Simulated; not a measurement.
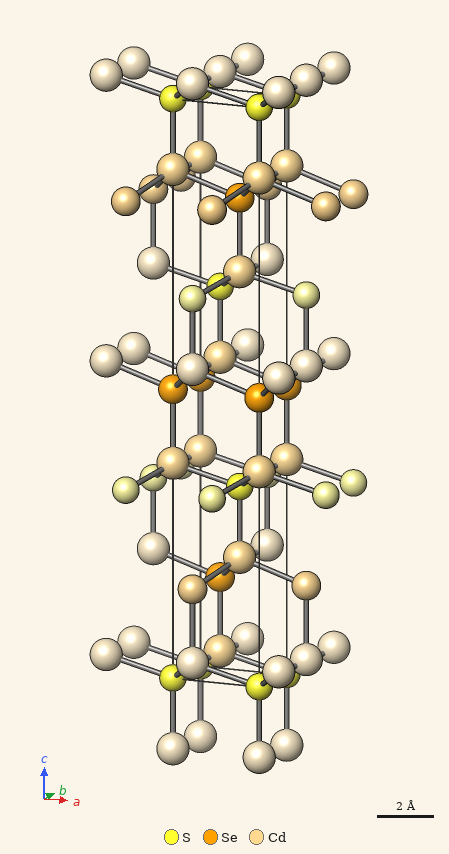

Crystal structure, ball-and-stick style, seen slightly off an axis. The conventional unit cell is drawn as a box. Bonded atoms from the next cells complete the picture, in fainter colours.

Cd₂SeS, space group R3m (No. 160), a = 4.245 Å, b = 4.245 Å, c = 20.827 Å, α = 90.00°, β = 90.00°, γ = 120.00°. The structure comes from a structure type filled with these elements by a generator (whether the compound takes this form wasn't checked). Earlier steps of the study, as a rule a relaxation of our own, may have changed the cell and positions, so they can lie some per cent off the listed ones. The program was used for an electronic-structure calculation on it.

This one geometry was computed with an electronic-structure code (DFT, plane waves, PAW) at three levels of theory: r2SCAN, PBE and PBE with spin-orbit coupling. It was relaxed beforehand with r2SCAN.

**How does the band gap change with the level of theory?**

PBE with spin-orbit coupling: a gap of 0.58 eV, direct; PBE: a gap of 0.68 eV, direct; r2SCAN: a gap of 1.14 eV, direct.

**Collect the results in a table.**

| level | cutoff (eV) | k-mesh of the run's cell | gap (eV) | pressure (GPa) |
| --- | --- | --- | --- | --- |
| r2SCAN | 500 | 8×8×8 | 1.14 | 0.0 |
| PBE | 420 | 8×8×8 | 0.68 | 1.4 |
| PBE with spin-orbit coupling | 420 | 8×8×8 | 0.58 | 1.4 |

Gaps are taken on the k-mesh or band path of each run.

Cost: 3 timed runs behind this (inputs of 4 atoms) took 39 s to 2.2 min of wall time each, on 2 threads of Arm Neoverse N1. Among them: PBE band structure, 39 s; r2SCAN single point, 62 s. Launch command: `dft run input.yaml --threads 2 --pin off --max-ram 2211MiB --backend cpu --events-out ev --progress --plain --runs-dir out`. This isn't a like-for-like benchmark. The hosts were shared, and the program was a development build.
